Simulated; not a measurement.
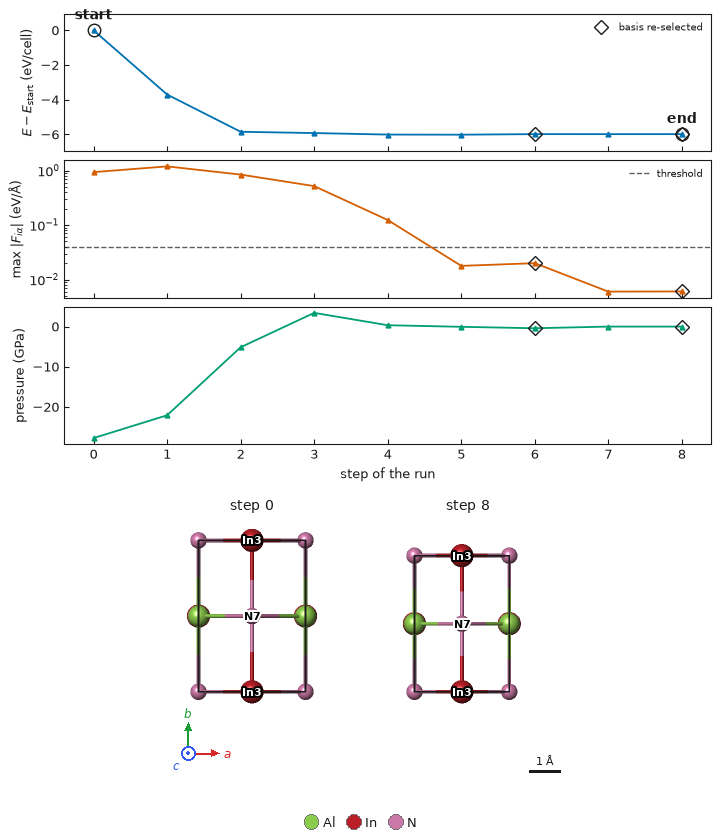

First and last geometry of a relaxation of a crystal of Al$_{2}$In$_{3}$N$_{5}$ (a generated structure, set up in Immm) (coarse preliminary run), with the history of the run. A ball-and-stick model of the conventional cell (2 times the calculation's cell), seen along the c axis. Lengths and directions refer to the drawn axes.

These are results of DFT PBE, scalar-relativistic, plane waves, PAW, not measurements. Settings: plane-wave cutoff 420 eV; k-point mesh 6 × 6 × 6; occupations gaussian; smearing width 0.1 eV; no spin polarisation; cell and atoms relaxed; force threshold 0.04 eV/Å; at most 70 steps.

### What do the curves and the structures tell?

It converged. The energy falls by 5.979 eV per cell of the calculation in 6 accepted moves (8 points after the start). The largest force component goes from 0.94 to 0.006 eV/Å. The pressure goes from −27.74 to 0.00 GPa. At 2 points the geometry stayed and the basis and grid were re-selected for the new cell (energy shift of 32.6 meV per cell of the calculation at most each time). The largest moves relative to the cell, 0.25 Å, are those of N atoms. Largest moves by element: N 0.25 Å, Al 0.05 Å. In stays in place. The volume changes by −28.8 %, with a 3.558 → 3.150 Å (−11.5 %), b 5.031 → 4.524 Å (−10.1 %), c 17.788 → 15.907 Å (−10.6 %). Some distances before and after: Al–N 2.516 → 2.103 Å, Al–N 2.516 → 2.203 Å, In–N 2.516 → 2.231 Å, In–N 2.516 → 2.262 Å. Among the angles between lasting bonds that change: In–N–In 180.0° → 167.6°, N–In–N 180.0° → 167.6°, N–In–N 90.0° → 81.1°. The space group stays Immm (No. 71).

Timing: the PBE cell relaxation behind this (10 atoms in its input) took 63 s of wall time on 4 threads of Arm Neoverse V1, with a peak memory of 0.66 GiB. Launch command: `dft run input.yaml --threads 4 --pin off --max-ram 8192MiB --backend cpu --events-out ev --progress --plain --runs-dir out`. The host was shared, and the program was a development build.
